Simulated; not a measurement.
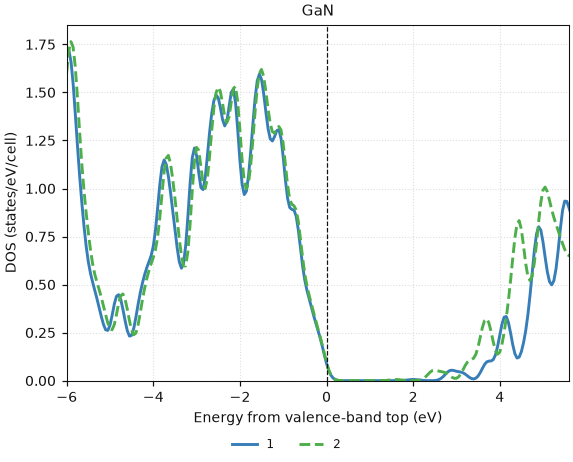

Total densities of states of GaN, space group R3m, 2 atoms in the cell, zincblende type, epitaxial (111) strain +1.0%, by two methods on the same cell. The curves are built from the levels of the k mesh with Gaussians 0.3 eV wide, which also blur the band edges. Each is counted from its own valence-band top.

Question: Which curve is which? The methods: PBE, r2SCAN.

Answer: 1 is r2SCAN; 2 is PBE. r2SCAN gives a gap of 2.00 eV and PBE gives a gap of 1.59 eV.

Settings. r2SCAN: DFT, r2SCAN, plane waves, PAW, no spin polarisation, 10×10×10 k mesh, 500 eV cutoff. PBE: DFT, PBE, plane waves, PAW, no spin polarisation, 10×10×10 k mesh, 420 eV cutoff.

Of two timed runs behind this (inputs of 2 atoms), the shorter needed 1.4 s of wall time and the longer 3 s, on 2 threads of AMD EPYC 7R13 (Zen 3). The hosts were shared, and the program was a development build.
